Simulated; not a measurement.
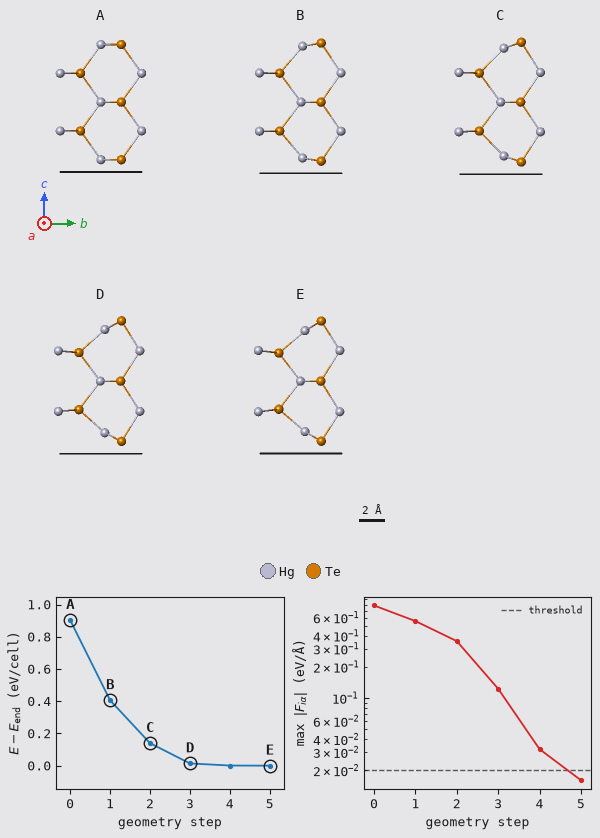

Frames of a relaxation of a slab of composition HgTe (cut from the F-43m phase), marked on the history of the run. A ball-and-stick model of the cell of the calculation, outlined in the plane, without the vacuum, seen along the a axis.

The slab is the (1 1 0) face of HgTe.

Theory: DFT PBE, scalar-relativistic, plane waves, PAW.

Input
```yaml
crystal:
  lattice:
    - [4.7019744874, 0.0, 0.0]
    - [0.0, 6.64959609, 0.0]
    - [0.0, 0.0, 24.4039489748]
  atoms:
    - { symbol: Hg, position: [0.5, 0.5, 0.3073273103] }
    - { symbol: Te, position: [0.0, 0.75, 0.3073273103] }
    - { symbol: Hg, position: [0.0, 0.0, 0.4036636552] }
    - { symbol: Te, position: [0.5, 0.25, 0.4036636552] }
    - { symbol: Hg, position: [0.5, 0.5, 0.5] }
    - { symbol: Te, position: [0.0, 0.75, 0.5] }
    - { symbol: Hg, position: [0.0, 0.0, 0.5963363448] }
    - { symbol: Te, position: [0.5, 0.25, 0.5963363448] }
    - { symbol: Hg, position: [0.5, 0.5, 0.6926726897] }
    - { symbol: Te, position: [0.0, 0.75, 0.6926726897] }
basis:
  ecutwfc: 420
kpoints:
  mp_grid: { grid: [8, 5, 1] }
hamiltonian:
  xc: pbe
scf:
  occupations: { method: gaussian, width: 0.1 }
output:
  forces: true
  eigenvalues: true
  write_density: true
  write_potential: true
  elf: true
  volumetric_format: npy
relax:
  adjacent_minimum: "off"
  f_tol: 0.02
  max_steps: 60
efield:
  axis: 3
  dipole_correction: true
  ramp_width: 0.04
```

Launched with:
```bash
dft run input.yaml --threads 4 --pin off --max-ram 9216MiB --backend cpu --events-out ev --progress --plain --runs-dir out
```

> Describe the path.

The largest moves relative to the structure's centre, 0.67 Å, are those of Hg1 and Hg9. Hg9 goes at 29° to the normal (−c side). By element the largest moves are Hg 0.67 Å, Te 0.20 Å. The lattice vectors keep their values. Some distances before and after: Hg1–Te4 2.879 → 2.804 Å, Hg1–Te2 2.879 → 2.814 Å, Hg3–Te6 2.879 → 2.939 Å, Hg7–Te10 2.879 → 2.838 Å. Bond angles that change, for instance: Hg7–Te10–Hg9 109.5° → 90.9°, Hg1–Te4–Hg5 109.5° → 93.0°, Te2–Hg1–Te4 109.5° → 122.8°. After 5 geometry steps the energy has fallen by 0.904 eV per cell of the calculation. Largest force component: 0.79 eV/Å at the start, 0.016 eV/Å at the end. Cost: 3.7 min on 4 threads of Arm Neoverse V2, with other jobs on the host, peak memory 2.3 GiB. From step 0 to 1: Hg atoms move most (0.19 Å), energy −0.498 eV per cell of the calculation. From step 1 to 2: Hg atoms move most (0.19 Å), energy −0.266 eV per cell of the calculation. From step 2 to 3: Hg atoms move most (0.20 Å), energy −0.126 eV per cell of the calculation. From step 3 to 5: Hg atoms move most (0.10 Å), energy −13.9 meV per cell of the calculation.

```tsv
step	E − E(0), meV/atom	largest force component, eV/Å
0	0.00	0.7876
1	-49.75	0.5565
2	-76.37	0.3562
3	-88.97	0.1233
4	-90.27	0.0322
5	-90.36	0.0161
```
